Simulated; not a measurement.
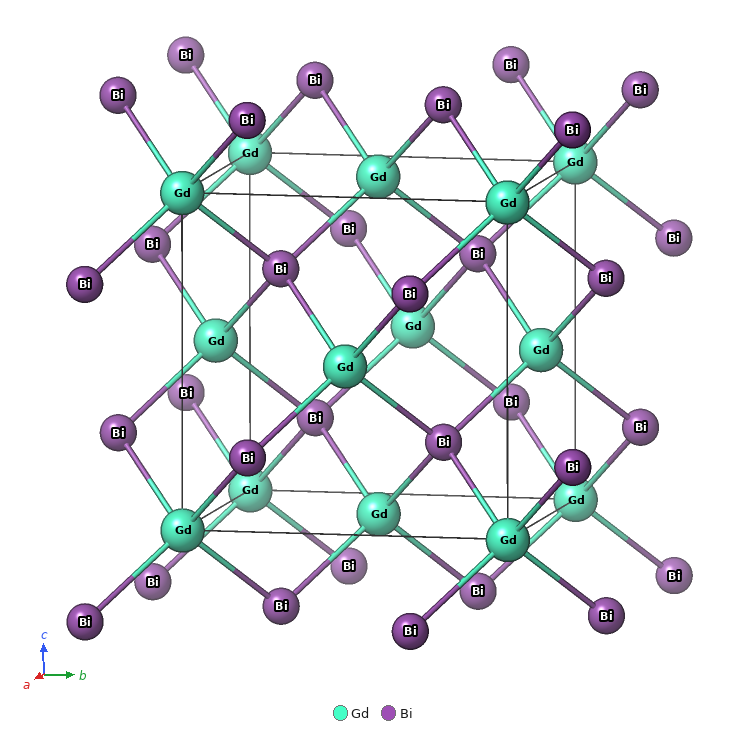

Shown here is a ball-and-stick view of the crystal, taken slightly off an axis. Lines trace the edges of the drawn cell (a repeat of the simulation cell). Bonded atoms from the next cells complete the picture. Cell: a = 7.16 Å, b = 7.08 Å, c = 7.25 Å, α = 90.20°, β = 89.70°, γ = 89.76°.

Provenance: a structure type filled with these elements by a generator (whether the compound takes this form wasn't checked). The cell was then strained or its atoms displaced on purpose. The program was used for an electronic-structure calculation on it.

What structure is drawn here?

The material is GdBi. The space group is P1: only translations remain. It is a distorted form of a face-centred cubic structure, space group F-43m (No. 216) within 0.25 Å: zinc blende (sphalerite type). In the cell are 4 Gd, 4 Bi, which makes 4 formula units. Gd is coordinated by four Bi in a tetrahedral arrangement at about 3.1 to 3.2 Å. The neighbours of Bi are four Gd in a tetrahedral arrangement at about 3.1 to 3.2 Å. The bonds build a three-dimensional framework.

Calculation details: unnamed code, DFT PBE+U, scalar-relativistic, plane waves, PAW; a basis cut at 420 eV, k-points about 0.41 Å⁻¹ apart, Gaussian smearing of 0.05 eV, U_eff = 6.00 eV on Gd f, collinear spins.

Which atoms carry magnetic moments in this run, and how do they order?

The state reached is antiferromagnetic. Sizes: Gd 7.1 μB; net moment 0.0 μB in the run's cell of 4 atoms.

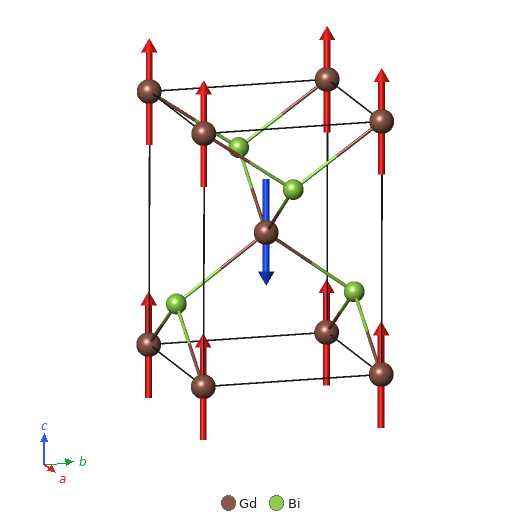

Site moments above 0.25 μB as arrows, small induced ones on non-metal atoms left out (red along the largest or up, blue against, purple across). The run's cell of 4 atoms is drawn in a reduced setting, so axes and origin can differ from the first picture.

Is the electronic structure metallic or gapped?

A semiconductor at this level, with a gap of 1.15 eV on the k-mesh.

Can this geometry be taken as optimised?

No. The largest force is 0.32 eV/Å, on Bi. The pressure is -0.1 GPa, close to zero.

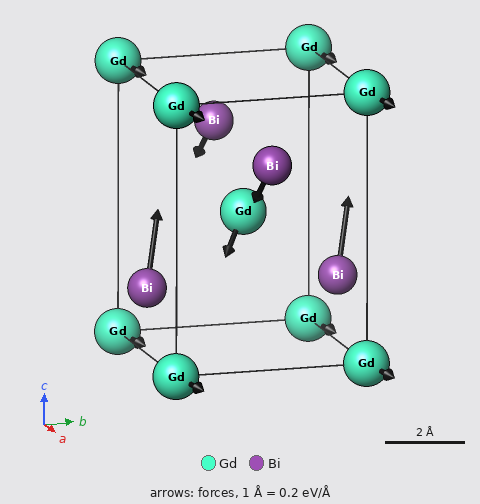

The forces as arrows. The run's cell of 4 atoms is drawn in a reduced setting, so axes and origin can differ from the first picture.

The PBE+U single point behind this (4 atoms in its input) took 88 s on 2 threads of Intel Xeon Platinum 8488C (Sapphire Rapids), with a peak memory of 1.2 GiB. Command: `dft run input.yaml --threads 2 --pin off --max-ram 2662MiB --backend cpu --events-out ev --progress --plain --runs-dir out`. The host was shared, so the time is rough. The program was a development build.
